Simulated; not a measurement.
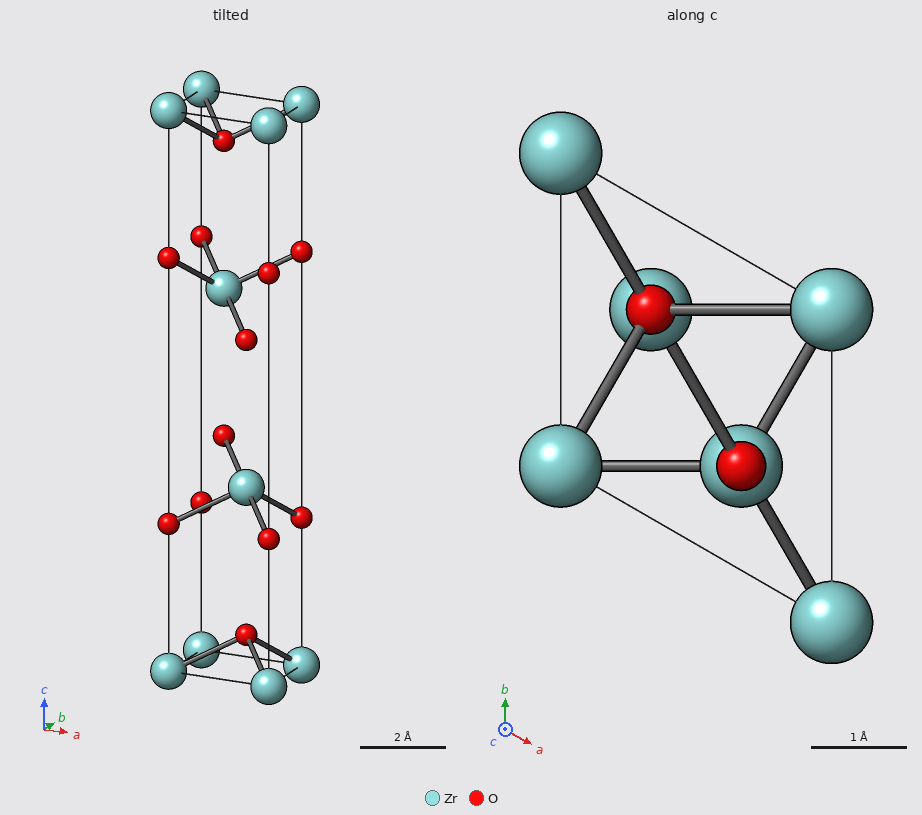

Ball-and-stick representation of a periodic structure, projected slightly off an axis and along the c axis. One conventional unit cell is framed, with atoms on its boundary repeated. Cell: a = 3.29 Å, b = 3.29 Å, c = 13.50 Å, α = 90.00°, β = 90.00°, γ = 120.00°.

Provenance: a structure type filled with these elements by a generator (whether the compound takes this form wasn't checked). Earlier steps of the study may have refined or changed the cell and positions. A calculation with the program used it as input.

> Describe the crystal.

Its composition is ZrO₂. Its lattice is rhombohedral (trigonal R), its space group R-3m (No. 166). This arrangement goes by the name cadmium chloride (CdCl₂) type. In the cell are 3 Zr, 6 O, which makes 3 formula units. Each Zr is bonded to six O in a distorted octahedral arrangement at about 2.1 Å. About every O there are three Zr in a trigonal pyramidal arrangement at about 2.1 Å. Some metal-metal contacts may not be counted. The contacts within bonding distance build ZrO2 layers parallel to (001).

Computational set-up: unnamed code, DFT PBE, scalar-relativistic, plane waves, PAW, plane waves up to 420 eV, k-points about 0.19 Å⁻¹ apart, Gaussian smearing of 0.02 eV, no spin polarisation.

> Does it come out as a metal, or with a gap?

An insulator at this level, with a gap of 4.11 eV, indirect.

> List the Bader charges.

Zr +2.57 e; O -1.28 e.

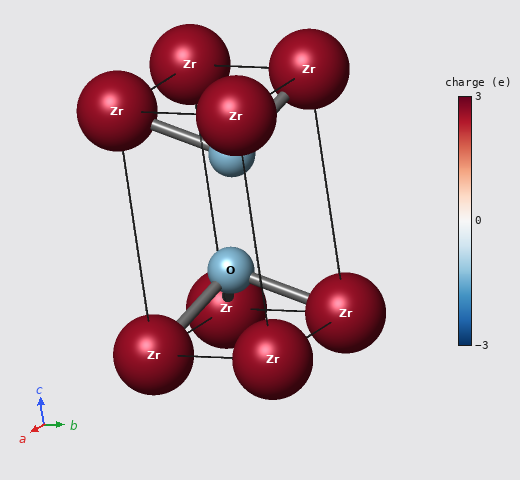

The atoms coloured by those charges. The run's cell of 3 atoms is drawn in a reduced setting, so axes and origin can differ from the first picture.

> Can this geometry be taken as optimised?

Yes. All forces vanish to within 0.01 eV/Å. The pressure is 0.0 GPa, close to zero.

Cost: the PBE single point behind this (3 atoms in its input) took 45 s of wall time on one thread of Arm Neoverse V1, with a peak memory of 0.51 GiB. The command was `dft run input.yaml --threads 1 --pin off --max-ram 2560MiB --backend cpu --events-out ev --progress --plain --runs-dir out`. The host was shared, and the program was a development build.
